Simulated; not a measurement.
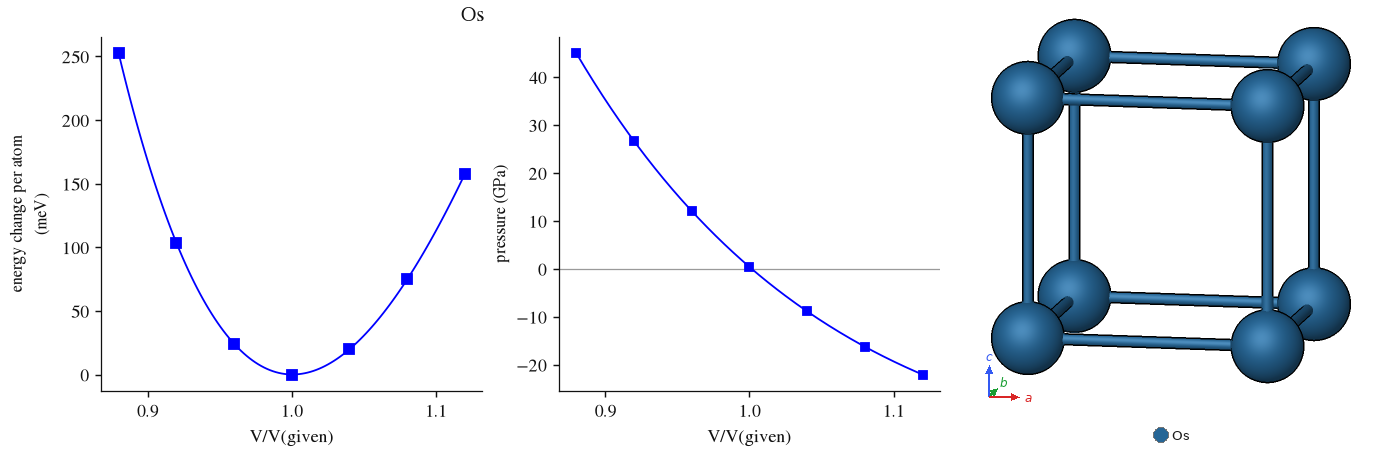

Plotted: energy change per atom and pressure against V/V(given) for Os, space group Pm-3m (No. 221). The conventional cell is drawn beside the plot.

Structure:
```
CELL_PARAMETERS angstrom
2.56838 0.00000 0.00000
0.00000 2.56838 0.00000
0.00000 0.00000 2.56838
ATOMIC_POSITIONS crystal
Os 0.00000 0.00000 0.00000
```

Calculation: plane-wave DFT, scalar-relativistic PAW made under PBE with cores redone for the functional, no dispersion; the given relaxed cell is scaled uniformly, energy at zero smearing counts from the unscaled cell, pressure at the given Fermi-Dirac smearing is positive in compression. Level: RPBE, no spin polarisation.

```json
{"setting": "wave cutoff", "value": "420 eV"}
{"setting": "smearing width", "value": "0.1 eV"}
{"setting": "k mesh", "value": "14×14×14"}
```

V(given) is 16.94 Å³/atom.

**What equilibrium volume and bulk modulus follow from the curve?**

A third-order Birch–Murnaghan fit gives V0 = 16.95 Å³/atom, B0 = 258 GPa and B′ = 4.7.

**How does the pressure vary with V/V(given)?**

It falls from 44.96 GPa at V/V(given) 0.88 to −22.05 GPa at 1.12, and changes sign near 1.00.

Cost: 7 timed runs behind this (RPBE equation of state) took 0.54 to 0.77 s of wall time each (median 0.62 s), on 2 threads of Intel Xeon Platinum 8559C (Emerald Rapids). The hosts were shared with other jobs. The program was a development build.
